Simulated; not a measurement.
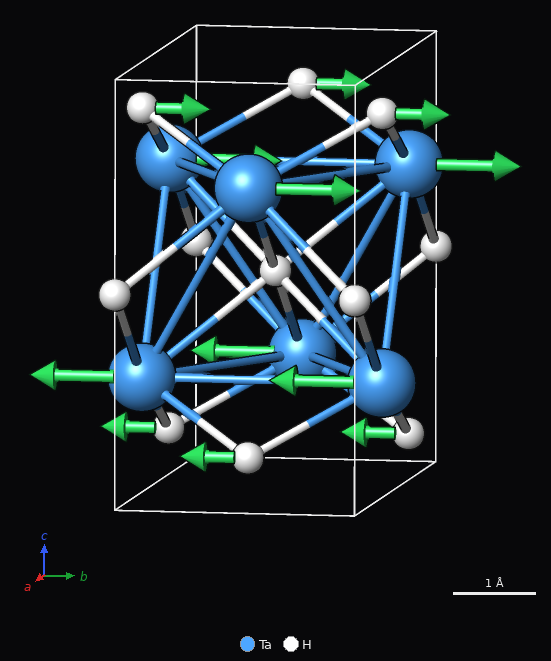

The lowest optical mode of a crystal of Ta₂H₃ (a generated structure), space group C2/m (No. 12), at the zone centre. The green arrows give the relative displacements of the atoms. The picture is a ball-and-stick view of the conventional cell (2 times the calculation's cell), seen slightly off an axis. Lengths and directions refer to the drawn axes.

The calculation used DFT PBE, scalar-relativistic, plane waves, PAW.

Input
```yaml
crystal:
  lattice:
    - [2.7077941987, -1.5064145361, 0.0151941795]
    - [2.7077941987, 1.5064145361, 0.0151941795]
    - [-0.0729515092, 0.0, 5.3520455657]
  atoms:
    - { symbol: Ta, position: [0.6666440358, 0.6666440358, 0.2667912146] }
    - { symbol: Ta, position: [0.3333559642, 0.3333559642, 0.7332087854] }
    - { symbol: H, position: [0.0, 0.0, 0.5] }
    - { symbol: H, position: [0.6626681798, 0.6626681798, 0.8921272676] }
    - { symbol: H, position: [0.3373318202, 0.3373318202, 0.1078727324] }
basis:
  ecutwfc: 420
kpoints:
  mp_grid: { grid: [16, 16, 8] }
hamiltonian:
  xc: pbe
scf:
  occupations: { method: fermi_dirac, width: 0.15 }
output:
  eigenvalues: true
phonons:
  method: dfpt
  eigenvectors: true
```

Command:
```bash
dft run input.yaml --threads 1 --pin off --max-ram 2560MiB --backend cpu --events-out ev --progress --plain --runs-dir out
```

The frequencies depend somewhat on the k-mesh and the smearing.

> Is the structure stable against all modes at this point?

Yes: this softest mode has a real frequency, and so have all others here. That speaks for this wave vector alone: the rest of the zone isn't judged here. This is the B_g mode at 88 cm⁻¹, the lowest optical level, Raman-active by symmetry. The H (2c) atoms stay at rest; all motion is along b; atoms of one kind move against one another, with no net shift of any sublattice.

The PBE phonon run behind this took 6.3 min of wall time on one thread of Arm Neoverse V1, with a peak memory of 1.5 GiB. The host was shared, and the program was a development build.
